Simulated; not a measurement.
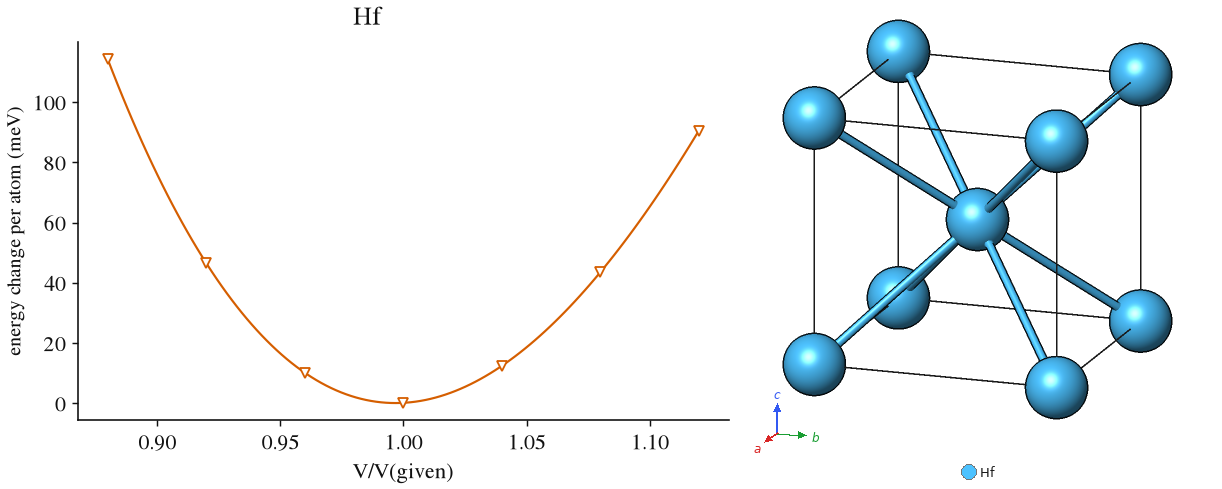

The picture above shows the energy change per atom against V/V(given) for Hf, space group Im-3m (No. 229). The conventional cell is drawn beside the plot.

Starting cell:
```
Hf
1.0
    -1.77100    1.77100    1.77100
     1.77100   -1.77100    1.77100
     1.77100    1.77100   -1.77100
Hf
1
Direct
  0.00000 0.00000 0.00000
```

Computed with an electronic-structure code: plane-wave DFT, scalar-relativistic PAW made under PBE with cores redone for the functional, no dispersion; the given relaxed cell is scaled uniformly, energy at zero smearing counts from the unscaled cell, pressure at the given Fermi-Dirac smearing is positive in compression. Level: r2SCAN, no spin polarisation.

- wave cutoff: 500 eV
- smearing width: 0.1 eV
- k mesh: 14×14×14

V(given) is 22.22 Å³/atom.

Q: Give the fitted equation-of-state parameters.

A: A third-order Birch–Murnaghan fit gives V0 = 22.15 Å³/atom, B0 = 101 GPa and B′ = 3.2.

Run times: 7 timed runs behind this (r2SCAN equation of state) took 7.4 to 12 s of wall time each (median 7.9 s), on one thread of Intel Xeon Platinum 8259CL (Skylake/Cascade Lake). The hosts were shared, and the program was a development build.
